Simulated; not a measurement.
# Hg$_{3}$Se$_{2}$Cl$_{2}$: what the fields show

```
Cl Se Hg
1.0
     9.16833    0.00000    0.00000
     0.00000    9.16833    0.00000
     0.00000    0.00000    9.16833
Cl Se Hg
8 8 12
Direct
  0.02500 0.02500 0.02500
  0.52500 0.52500 0.52500
  0.97500 0.47500 0.02500
  0.47500 0.97500 0.52500
  0.02500 0.97500 0.47500
  0.52500 0.47500 0.97500
  0.47500 0.02500 0.97500
  0.97500 0.52500 0.47500
  0.28000 0.28000 0.28000
  0.78000 0.78000 0.78000
  0.72000 0.22000 0.28000
  0.22000 0.72000 0.78000
  0.28000 0.72000 0.22000
  0.78000 0.22000 0.72000
  0.22000 0.28000 0.72000
  0.72000 0.78000 0.22000
  0.31200 0.00000 0.25000
  0.81200 0.50000 0.75000
  0.18800 0.00000 0.75000
  0.68800 0.50000 0.25000
  0.25000 0.31200 0.00000
  0.75000 0.81200 0.50000
  0.75000 0.18800 0.00000
  0.25000 0.68800 0.50000
  0.00000 0.25000 0.31200
  0.50000 0.75000 0.81200
  0.00000 0.75000 0.18800
  0.50000 0.25000 0.68800
```

Space group I2₁3; built by placing these elements on a known structure type; not relaxed (largest force 0.7 eV/Å).

The calculation used DFT, PAW plane waves, r2SCAN.

Core electrons are frozen (PAW), and the valence fields are smoothed inside the atomic spheres.

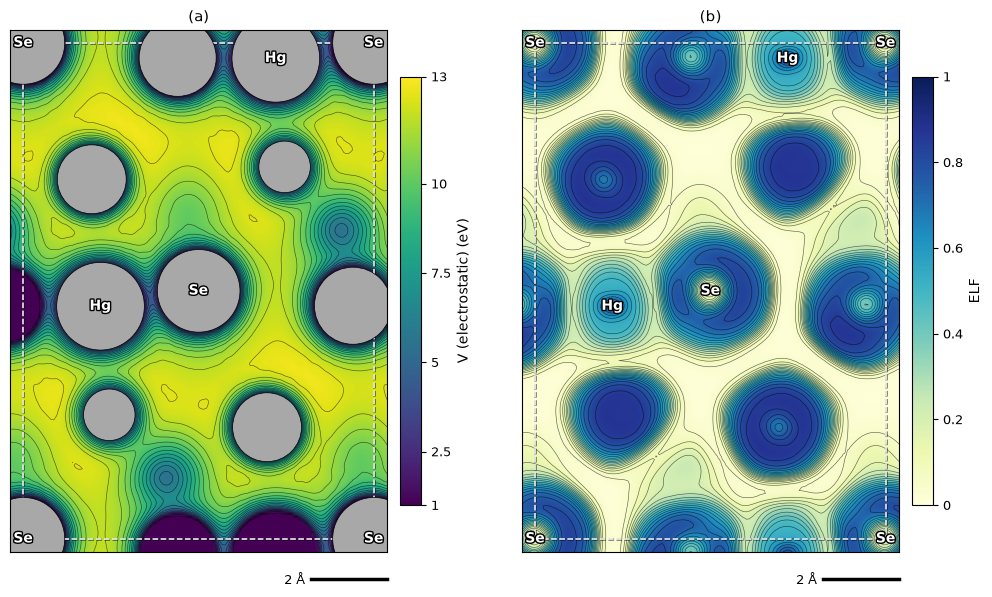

Figure 1. (a) electrostatic potential (local pseudopotential plus Hartree) felt by an electron; (b) electron localisation function on the (011) plane of the conventional cell. Grey discs cover the atomic cores in the potential map.

**Describe what can be read from this map.**

- The section cuts through Se and Hg sites.
- Atoms just off the plane (Cl, 0.4 Å away and Se, 0.4 Å away) can leave unmarked features too.
- Hg–Se (2.60 Å): the ELF is about 0.45 at the midpoint and 0.25 at its lowest between the atoms.
- The ELF also peaks beside Cl and Se, away from the bonds: lone-pair regions.
- The features right at Hg lie inside the PAW spheres, where the map follows smoothed inner orbitals and isn't to be read closely.
- Outside the cores the potential energy rises away from the atoms and is highest about 1.7 Å from the nearest atoms; its zero is arbitrary.

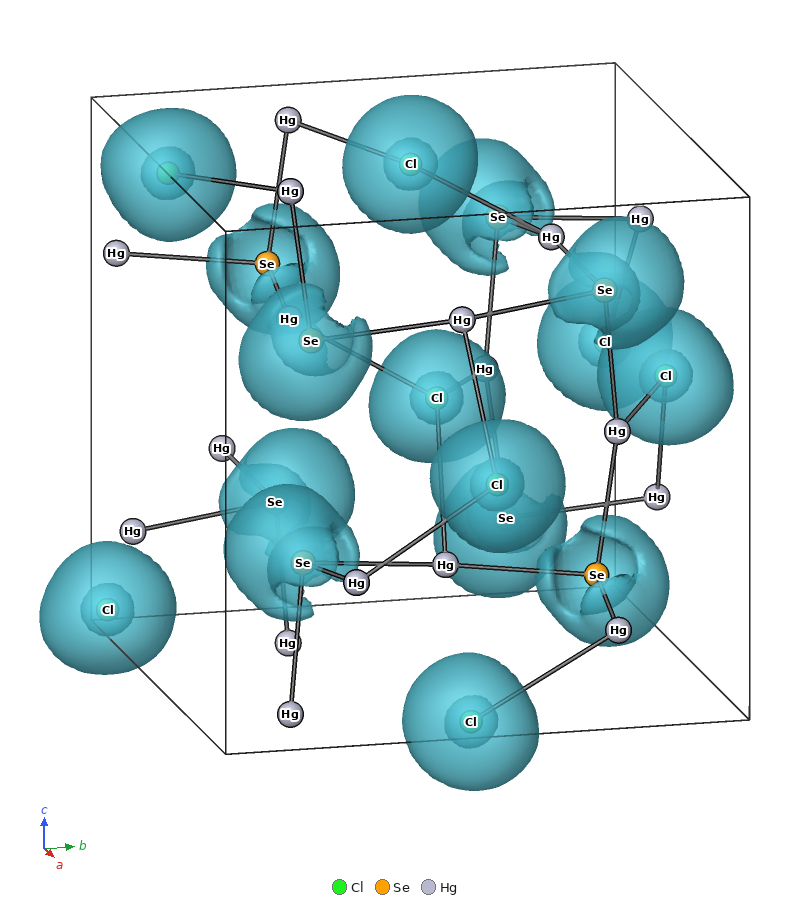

Figure 2. Isosurface of the electron localisation function at 0.75 (cyan), seen slightly off an axis. Core shells are left out. Sticks mark near contacts.

**Where are the electrons localised?**

The surface consists of eight regions wrapped around Cl (the valence shell of each) and eight regions wrapped around Se (the valence shell of each), counted in one cell of 28 atoms. Regions shared between cells count once. Along the contacts the grid gives the following. Hg–Cl (2.94 Å): the ELF is about 0.10 at the midpoint: no shared electron pair shows on this line.

**Metal or insulator at this level of theory?**

It is gapped, with a Kohn–Sham gap of 2.0 eV on the k-point mesh (the band edges may lie off the mesh, which would make the gap smaller).

**Which way does charge flow, and how much by Bader's partition?**

Electrons move from Hg towards Cl and Se. Bader charges: Cl −0.65, Se −0.25 and Hg +0.60 e.

Time and hardware: the run behind this (14 atoms in its input) took 10 min of wall time on one thread (processor not recorded). The program was a development build.
